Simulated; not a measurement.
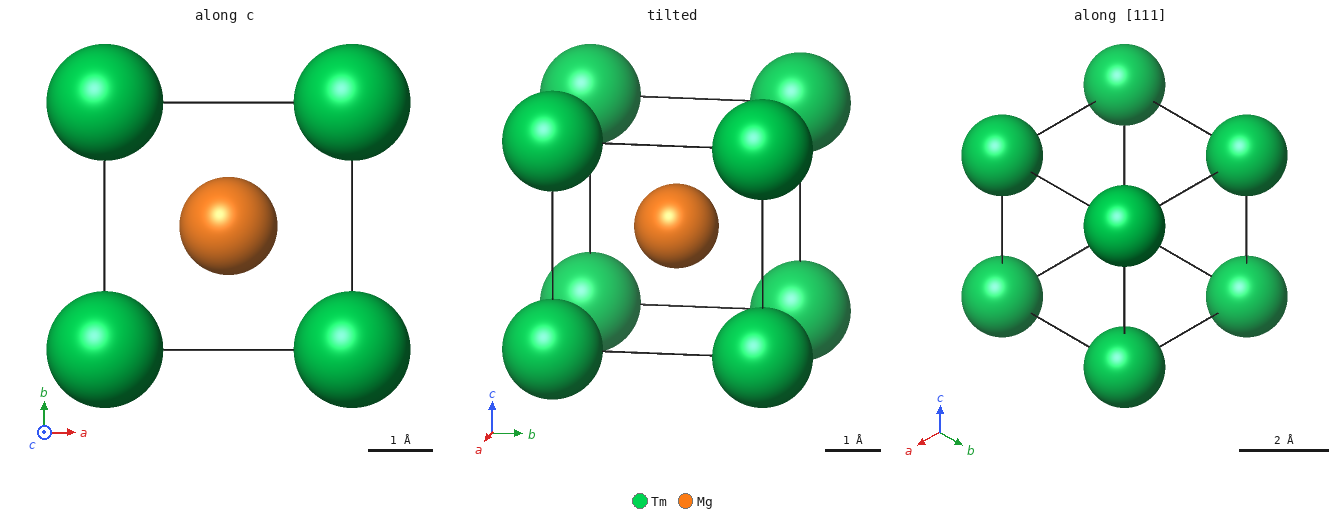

The figure gives a spheres-only picture of the atoms, viewed along the c axis, slightly off an axis and along [111]. One conventional unit cell is framed, with atoms on its boundary repeated. Cell: a = 3.894 Å, b = 3.894 Å, c = 3.894 Å, α = 90.00°, β = 90.00°, γ = 90.00°.

- The solid is TmMg.
- It is primitive cubic, space group Pm-3m (No. 221).
- It adopts the structure known as caesium chloride (CsCl, B2) type.
- With Z = 1, the cell contains 1 Tm, 1 Mg.
- Around each Tm lie eight Mg in a cubic arrangement at about 3.4 Å. Mg is linked to eight Tm in a cubic arrangement at about 3.4 Å.

The model was built from a structure type known for this compound. The cell was then strained or its atoms displaced on purpose. It was the input of a calculation with the program.

Cost: the PBE+U single point behind this (2 atoms in its input) took 41 s of wall time on 2 threads of Intel Xeon Platinum 8259CL (Skylake/Cascade Lake), with a peak memory of 0.98 GiB. The host was shared, and the program was a development build.
